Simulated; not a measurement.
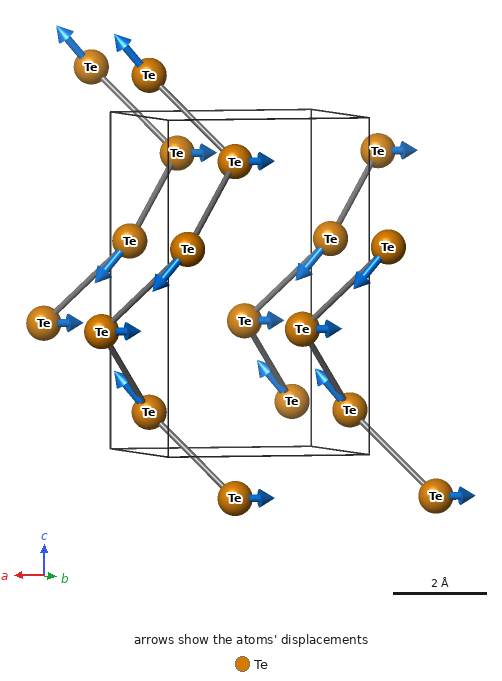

One vibrational mode of a crystal of Te (a generated structure) at the zone centre. The blue arrows are the displacements of the atoms (eigenvector over the root of the mass), of arbitrary overall length and sign. Style: ball-and-stick. Shown: the cell of the calculation, from a free direction.

Theory: DFT PBE, scalar-relativistic, plane waves, PAW.

The input:
```yaml
crystal:
  lattice:
    - [3.2021660466, -3.2022276782, 0.0]
    - [3.2021660466, 3.2022276782, 0.0]
    - [0.0, 0.0, 7.3090725729]
  atoms:
    - { symbol: Te, position: [0.332390541, 5.393e-06, 0.3750040013] }
    - { symbol: Te, position: [0.999994607, 0.667609459, 0.1249959987] }
    - { symbol: Te, position: [0.667609459, 0.999994607, 0.8750040013] }
    - { symbol: Te, position: [5.393e-06, 0.332390541, 0.6249959987] }
basis:
  ecutwfc: 420
kpoints:
  mp_grid: { grid: [8, 8, 6] }
hamiltonian:
  xc: pbe
scf:
  occupations: { method: gaussian, width: 0.01 }
output:
  eigenvalues: true
phonons:
  method: dfpt
  eigenvectors: true
  qmesh: [2, 2, 1]
  temperatures: { t_max: 1000, t_step: 100 }
  qpath:
    path:
      - [[0.0, 0.0, 0.0], [0.0, 0.5, 0.0], [0.5, 0.49999038, 0.0], [0.0, 0.0, 0.0], [0.0, 0.0, 0.5], [0.0, 0.5, 0.5], [0.5, 0.49999038, 0.5], [0.0, 0.0, 0.5]]
      - [[0.0, 0.5, 0.0], [0.0, 0.5, 0.5]]
      - [[0.5, 0.49999038, 0.0], [0.5, 0.49999038, 0.5]]
    npoints: 8
```

Launched with:
```bash
dft run input.yaml --threads 1 --pin off --max-ram 2560MiB --backend cpu --events-out ev --progress --plain --runs-dir out
```

Frequencies are those without the non-analytic (LO–TO) term.

What mode is this, and where does it lie in the spectrum?

This is the E mode (doubly degenerate; one member of the set is drawn) at 19.8 meV, the highest optical level (1 lower level is imaginary, so the structure is unstable), infrared- and Raman-active by symmetry. Atoms of one kind move against one another, with no net shift of their sublattice; of the bonds it mainly stretches Te–Te, some lengthening while others shorten.

Run time: the PBE phonon run behind this took 51 min of wall time on one thread of Arm Neoverse V1, with a peak memory of 2 GiB. The host was shared with other jobs. The program was a development build.
